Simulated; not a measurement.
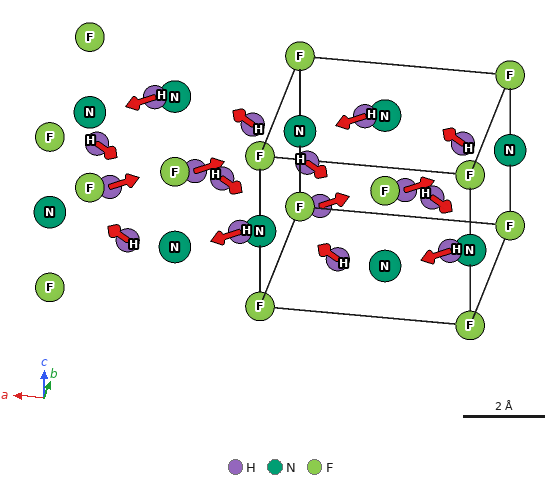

This is a relaxation of solid H$_{4}$NF (built on the Ta4CoNi-97 type type). The starting structure is drawn; red arrows show the displacements (the part carried along by the change of the cell is left out), magnified 2 times.

Style: ball-and-stick. Shown: the conventional cell (2 times the calculation's cell), repeated 2 × 1 × 1 with one cell outlined, from a free direction. Lengths and directions refer to the drawn axes.

The calculation used DFT, PBEsol, plane waves, PAW.

The input:
```yaml
crystal:
  lattice:
    - [-2.65782437, 2.65782437, 2.12461433]
    - [2.65782437, -2.65782437, 2.12461433]
    - [2.65782437, 2.65782437, -2.12461433]
  atoms:
    - { symbol: H, position: [0.41017662, 0.91017662, 0.82035324] }
    - { symbol: H, position: [0.08982338, 0.58982338, 0.17964676] }
    - { symbol: H, position: [0.58982338, 0.41017662, 0.5] }
    - { symbol: H, position: [0.91017662, 0.08982338, 0.5] }
    - { symbol: "N", position: [0.5, 0.5, 0.0] }
    - { symbol: F, position: [0.0, 0.0, 0.0] }
kpoints:
  mp_grid: { grid: [6, 6, 6] }
hamiltonian:
  xc: pbesol
scf:
  occupations: { method: fermi_dirac, width: 0.03 }
relax:
  f_tol: 0.01
  cell: {}
  max_steps: 120
output:
  write_density: true
  write_potential: true
  elf: true
  volumetric_format: npy
```

Command:
```bash
dft run input.yaml --threads 2 --pin off --max-ram 20275MiB --backend cpu --events-out ev --progress --plain --runs-dir out
```

Question: Describe the change and its energy.

Answer: After 12 accepted moves (15 points after the start) the energy has fallen by 6.410 eV per cell of the calculation. Largest force component: 0.26 eV/Å at the start, under 0.0001 eV/Å at the end. The pressure goes from −19.91 to −0.04 GPa. The line search rejected the trial step at point 9 of the run, counted from 0. At 2 points the geometry stayed and the basis and grid were re-selected for the new cell (energy shift of 13.7 meV per cell of the calculation at most each time). The largest moves relative to the cell, 0.45 Å, are those of H1, H2, H3 and H4. H3 goes along [1 −1 0]. F and N stay in place. Cell: a = b 5.316 → 3.546 Å (−33.3 %), c 4.249 → 4.477 Å (+5.4 %). Volume −53.1 %. The space group (tolerance 0.01 Å) goes from I422 (No. 97) to I4/mmm (No. 139).

Cost: the PBEsol relaxation behind this (6 atoms in its input) took 12 s (wall time) on 2 threads of AMD EPYC 7R13 (Zen 3), with a peak memory of 0.56 GiB. The host was shared with other jobs. The program was a development build.
